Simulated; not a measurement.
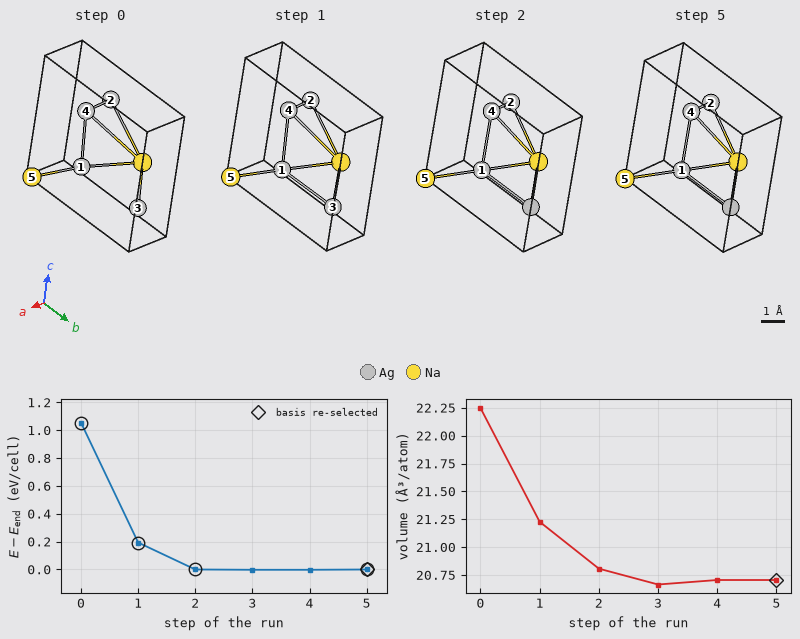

Frames of a relaxation of solid NaAg2 (a generated structure, set up in P1), marked on the history of the run. Style: ball-and-stick. Shown: the cell of the calculation, reduced to other axes, slightly off an axis. Lengths and directions refer to the drawn axes.

The start is a swapped structure.

Computed with an electronic-structure code, DFT, PAW plane waves, r2SCAN. Set-up: plane-wave cutoff 500 eV; k-point mesh 4 × 4 × 4; occupations fermi dirac; smearing width 0.1 eV; mesh shifted by (0, 0.5, 0); no spin polarisation; cell and atoms relaxed; force threshold 0.03 eV/Å; at most 40 steps.

### Describe the path.

Over 4 accepted moves (5 points after the start) the energy falls by 1.055 eV per cell of the calculation. Largest force component: 2.7 eV/Å at the start, 0.00027 eV/Å at the end. Pressure: 1.33 GPa at the start and −0.02 GPa at the end. The SCF was repeated once at an unchanged geometry on a basis and grid sized afresh for the cell, which shifted the energy by 2.1 meV per cell of the calculation at most. The atom that moves furthest relative to the cell is an Ag atom (0.37 Å along [−1 2 2]). Largest moves by element: Ag 0.37 Å, Na 0.24 Å. The volume changes by −6.9 %, with a 5.656 → 5.693 Å (+0.7 %), b 5.722 → 5.512 Å (−3.7 %), c 5.735 → 5.694 Å (−0.7 %), α 119.5° → 118.9°, β 119.2° → 122.1°, γ 90.3° → 90.0°. Some distances before and after: Ag–Ag 3.365 → 2.847 Å, Ag–Ag 2.423 → 2.847 Å, Ag–Na 3.661 → 3.238 Å, Ag–Na 3.624 → 3.238 Å. The space group (tolerance 0.01 Å) goes from P1 (No. 1) to R-3m (No. 166). Energy changes below include the shifts from bases selected anew. From step 0 to 1: an Ag atom moves most (0.19 Å), volume −4.6 %, energy −0.861 eV per cell of the calculation. From step 1 to 2: an Ag atom moves most (0.17 Å), volume −2.0 %, energy −0.194 eV per cell of the calculation. From step 2 to 5: a Na atom moves most (0.02 Å), volume −0.5 %, energy −0.1 meV per cell of the calculation.

```csv
step,"E − E(0), meV/atom","largest force component, eV/Å","pressure, GPa","volume, Å³/atom",note
0,0.00,2.7025,1.33,22.249,
1,-143.52,0.6460,-0.56,21.228,
2,-175.79,0.0231,-0.27,20.808,
3,-176.16,0.0018,0.10,20.665,
4,-176.16,0.0002,0.00,20.706,
5,-175.81,0.0003,-0.02,20.706,"same geometry, new basis"
```

The run behind this (6 atoms in its input) took 3.6 min of wall time on 2 threads (processor not recorded). Launch command: `dft run input.yaml --threads 2 --pin off --max-ram 3584MiB --backend cpu --events-out ev --progress --plain --runs-dir out`. The program was a development build.
